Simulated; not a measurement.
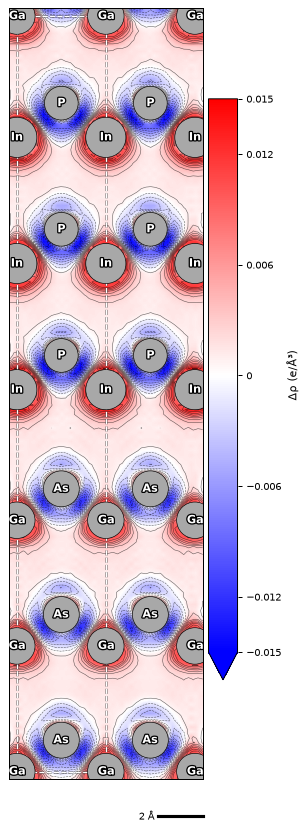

InGa3As2P2 (interface cell). Difference of the valence pseudo-densities of two functionals at the same geometry, on the (010) plane of the calculation cell: one of PBEsol and r2SCAN less the other.

Both computed with an electronic-structure code (plane waves, PAW), on the same k-point mesh. Grey discs cover the atomic cores.

Which was subtracted from which, and what does the map show?

Answer. It is PBEsol less r2SCAN. Against r2SCAN, PBEsol gives more density around Ga (+0.007 e/Å³ on average at 1.0 Å from the nucleus), less density around As (−0.004 e/Å³ on average at 1.0 Å from the nucleus), more density around In (+0.010 e/Å³ on average at 1.1 Å from the nucleus), less density around P (−0.007 e/Å³ on average at 0.9 Å from the nucleus) and a change of −0.011 e/Å³ at the midpoint of Ga–As and −0.007 e/Å³ at the midpoint of In–P.

Wall time of the runs with 24 atoms in the input: r2SCAN single point, 63 s; PBEsol relaxation, 2.4 min. They ran on 4 threads of Intel Xeon Platinum 8488C (Sapphire Rapids). Each time covers all that its run computed. The hosts were shared, so the times are rough. The program was a development build.
